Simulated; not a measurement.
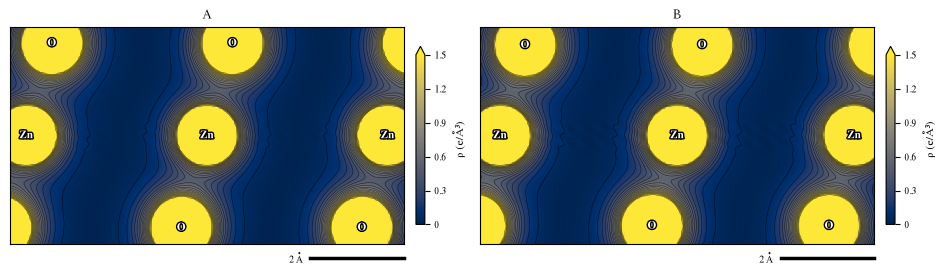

ZnO. The valence electron density of two cells that differ in size, on the (011̄) plane of each (indices in the axes of the calculation cell), at one length scale and on one colour scale: A has 14.9 Å³ an atom and B 14.1.

All numbers below come from Kohn-Sham DFT of a periodic cell, PBE, built-in PAW.

Core electrons are frozen (PAW), and the valence fields are smoothed inside the atomic spheres.

The larger cell:

```
CELL_PARAMETERS angstrom
1.45209 -3.57349 0.00000
1.45209 3.57349 0.00000
0.00000 0.00000 2.87584
ATOMIC_POSITIONS crystal
Zn 0.00000 0.00000 0.00000
O 0.50000 0.50000 0.50000
```

The smaller cell: a = 3.782 Å, b = 3.782 Å, c = 2.819 Å, α = 90.00°, β = 90.00°, γ = 135.77°.

Q: What does the compression do to the bonding and the properties?

A: From the larger cell to the smaller, the shortest Zn–O contact goes from 2.04 to 2.00 Å, and the density at its midpoint from 0.5 to 0.55 e/Å³; the pressure goes from −3.9 to 2.3 GPa.

Run times: of two timed runs behind this (PBE single point; inputs of 2 atoms), the shorter took 2.9 s of wall time and the longer 3.3 s, on one thread of Intel Xeon at 2.3 GHz. The hosts were shared, and the program was a development build.
